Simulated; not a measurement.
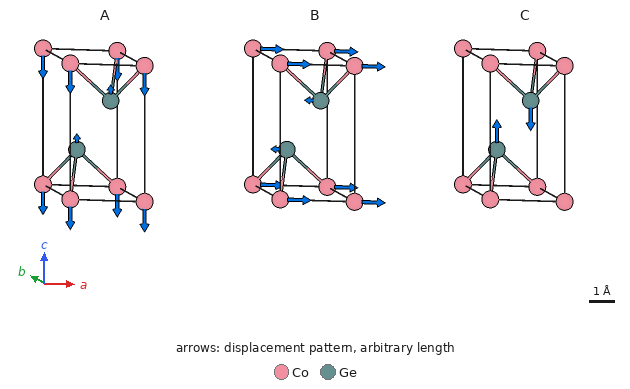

Modes of crystalline CoGe$_{2}$ (a generated structure), space group P-3m1 (No. 164), at the zone centre (one member of each degenerate set). The blue arrows give the relative displacements of the atoms. A ball-and-stick model of the cell of the calculation, seen slightly off an axis.

The calculation used an electronic-structure code, DFT PBE, scalar-relativistic, plane waves, PAW.

The frequencies depend somewhat on the k-mesh and the smearing.

Give the symmetry species and the selection rules of each.

Answer. A is A₂u, infrared-active by symmetry (244 cm⁻¹). B is E_u, infrared-active by symmetry (175 cm⁻¹). C is A₁g, Raman-active by symmetry (218 cm⁻¹). The crystal has a centre of inversion, so no mode is both. In a metal the free carriers screen the infrared response.

The PBE phonon run behind this took 5.3 min of wall time on one thread of AMD EPYC 9R45 (Zen 5), with a peak memory of 2.2 GiB. The host was shared with other jobs. The program was a development build.
